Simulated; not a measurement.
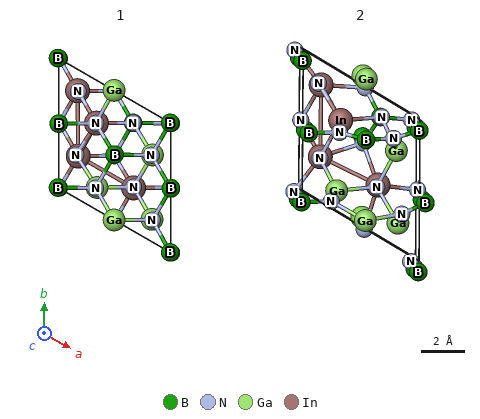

Two geometries of crystalline InGaBN3 (a generated structure, set up in P1) (coarse preliminary run), drawn at one scale. One is the start of a relaxation, the other its converged end. The picture is a ball-and-stick view of the cell of the calculation, seen along the c axis.

These are results of DFT PBE, scalar-relativistic, plane waves, PAW, not measurements. Settings: plane-wave cutoff 420 eV; k-point mesh 3 × 3 × 2; occupations gaussian; smearing width 0.1 eV; mesh shifted by (0, 0, 0.5); no spin polarisation; cell and atoms relaxed; force threshold 0.04 eV/Å; at most 50 steps.

Q: Which of the two is the end point?

A: Structure 2 is the relaxed one. Case: elements placed on the zinc blende lattice at random. The energy falls by 21.137 eV per cell of the calculation in 17 accepted moves (20 points after the start). Largest force component: 12 eV/Å at the start, 0.038 eV/Å at the end. Pressure: 41.98 GPa at the start and 0.00 GPa at the end. The line search rejected the trial step at point 15 of the run, counted from 0. The SCF was repeated twice at an unchanged geometry on a basis and grid sized afresh for the cell, which shifted the energy by 0.253 eV per cell of the calculation at most. An N atom moves most relative to the cell: 0.81 Å roughly along [−1 2 0]. Largest moves by element: N 0.81 Å, B 0.76 Å, Ga 0.37 Å, In 0.29 Å. The drawn cell changes as follows: a 6.107 → 6.416 Å (+5.1 %), b 6.107 → 6.671 Å (+9.2 %), c 7.480 → 7.544 Å (+0.9 %), α 90.0° → 92.3°, β 90.0° → 86.7°, γ 120.0° → 120.5°; the volume changes by +15.0 %. Among the contacts that change: B–N 1.916 → 3.463 Å, B–N 1.909 → 3.375 Å, B–N 1.844 → 2.991 Å, Ga–N 1.883 → 2.856 Å. Near contacts open, among them: B–N (1.84 → 2.99 Å), B–N (1.91 → 3.38 Å), B–N (1.92 → 3.46 Å), Ga–N (1.88 → 2.86 Å). Among the angles between lasting bonds that change: B–N–B 110.0° → 132.8°, B–N–Ga 108.9° → 131.4°, In–N–In 108.8° → 86.7°. The space group stays P1 (No. 1). Cost: 4 min on 4 threads of Arm Neoverse V2 (shared host), peak memory 1 GiB.
